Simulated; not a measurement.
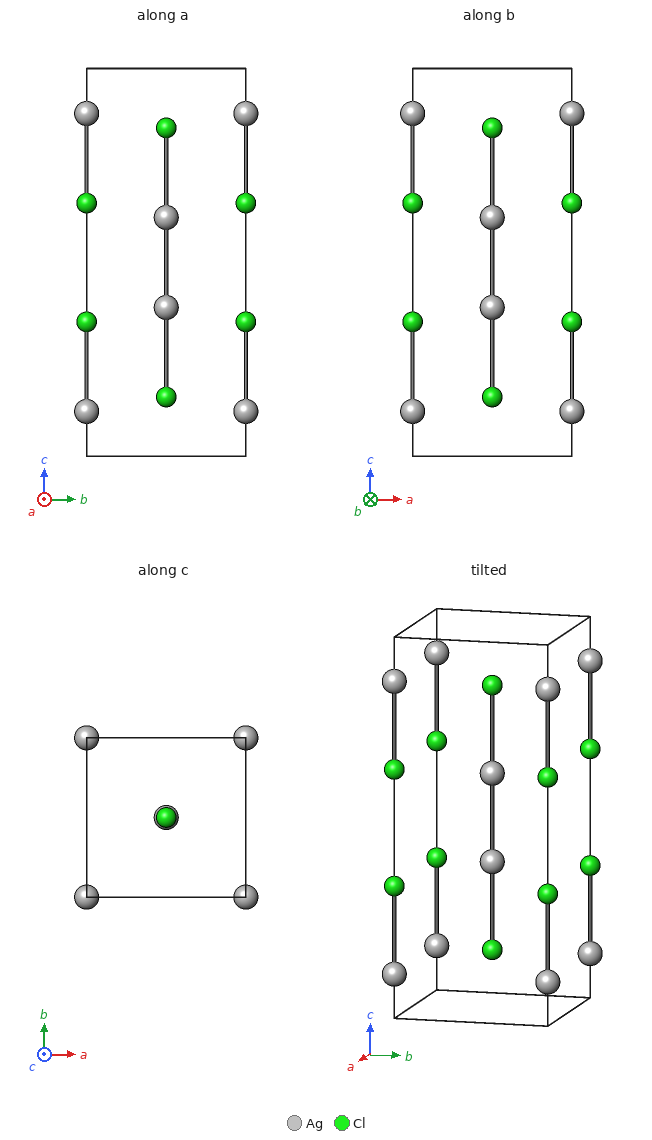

We look at a ball-and-stick model of the crystal along the a axis, along the b axis, along the c axis and slightly off an axis. The box is the conventional unit cell; atoms on or close to its faces, edges and corners are drawn wherever they repeat.

Lattice parameters: a = 4.231 Å, b = 4.231 Å, c = 10.308 Å, α = 90.00°, β = 90.00°, γ = 90.00°. Put a along x and b in the xy plane.

Question: Write down what is shown as a POSCAR file, with free fractional coordinates to two decimals.

Answer:
```
Ag Cl
1.0
     4.231    0.000    0.000
     0.000    4.231    0.000
     0.000    0.000   10.308
Ag Cl
4 4
Direct
  0.50 0.50 0.62
  0.00 0.00 0.88
  0.00 0.00 0.12
  0.50 0.50 0.38
  0.50 0.50 0.85
  0.00 0.00 0.65
  0.00 0.00 0.35
  0.50 0.50 0.15
```

Provenance: a generated cell, made by putting these elements into a known structure type (the compound may or may not exist in this form); not relaxed. It went into a calculation with the program.

At this level of theory the cell isn't at rest (force components up to 1.9 eV/Å), so its distances can differ from those at equilibrium, the more so the softer the solid.

The run behind this (4 atoms in its input) needed 68 s (wall time) on one thread (processor not recorded). The program was a development build.
